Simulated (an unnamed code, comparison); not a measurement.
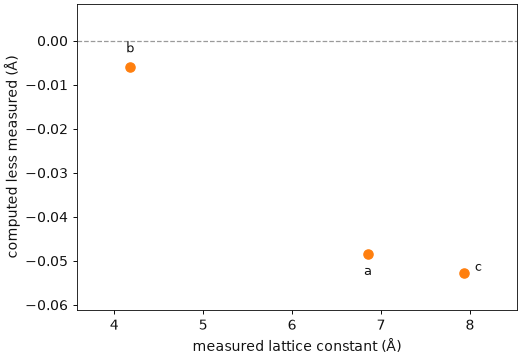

Figure. Comparison of calculated and measured values of the lattice constant for YRhAl (orthorhombic TiNiSi-type), space group Pnma (No. 62). The deviations are plotted against the measured values.

The measurement: powder XRD, Rietveld fit; powder.

The mean deviation, computed less measured, is −0.036 Å and the mean absolute deviation 0.036 Å; every computed value is too low. The values, computed (measured): a 6.805 (6.854); b 4.173 (4.179); c 7.876 (7.929).

Calculation (unnamed code): density functional and related methods for the ideal system with static nuclei, beside a published experiment.

method PBEsol; wave cutoff 420 eV; k mesh 6x8x6.

Timing: 6 of the runs behind this (unnamed code) took 5.4 s to 4.6 min of wall time each (median 2.4 min), on 4 threads of Intel Xeon Platinum 8259CL (Skylake/Cascade Lake). Shared hosts; development build of the unnamed code.
